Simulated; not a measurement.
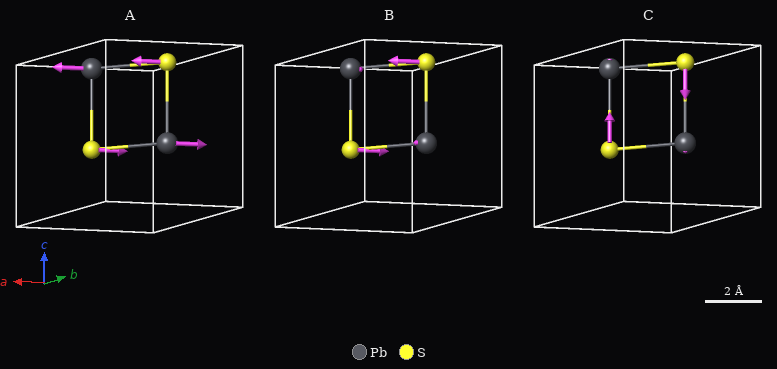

Three optical modes of solid PbS (a generated structure) at the zone centre, in no order (one member of each degenerate set). The pink arrows give the relative displacements of the atoms. The picture is a ball-and-stick view of the cell of the calculation, seen from a free direction.

Computed with DFT PBE, scalar-relativistic, plane waves, PAW. Settings: plane-wave cutoff 420 eV; k-point mesh 6 × 6 × 6; occupations fixed; no spin polarisation.

Frequencies are those without the non-analytic (LO–TO) term.

> Order them from the lowest to the highest frequency (imaginary ones first).

A (44 cm⁻¹), C (119 cm⁻¹), B (159 cm⁻¹). A, E₂: All motion is along a; atoms of one kind move against one another, with no net shift of any sublattice; it mainly bends the Pb–S bonds; the kinetic energy is shared as Pb 88 %, S 12 %. C, B₁: All motion is along c; atoms of one kind move against one another, with no net shift of any sublattice; it stretches the Pb–S bonds (3.01 Å); the kinetic energy is shared as S 98 %, Pb 2 %. B, E₂: All motion is along a; atoms of one kind move against one another, with no net shift of any sublattice; it stretches the shortest Pb–S bonds (2.90 Å); the kinetic energy is shared as S 88 %, Pb 12 %.

Timing: the PBE phonon run behind this took 12 min of wall time on one thread of Intel Xeon at 2.5 GHz (Skylake/Cascade Lake), with a peak memory of 1.2 GiB. The command was `dft run input.yaml --threads 1 --pin off --max-ram 2560MiB --backend cpu --events-out ev --progress --plain --runs-dir out`. The host was shared with other jobs. The program was a development build.
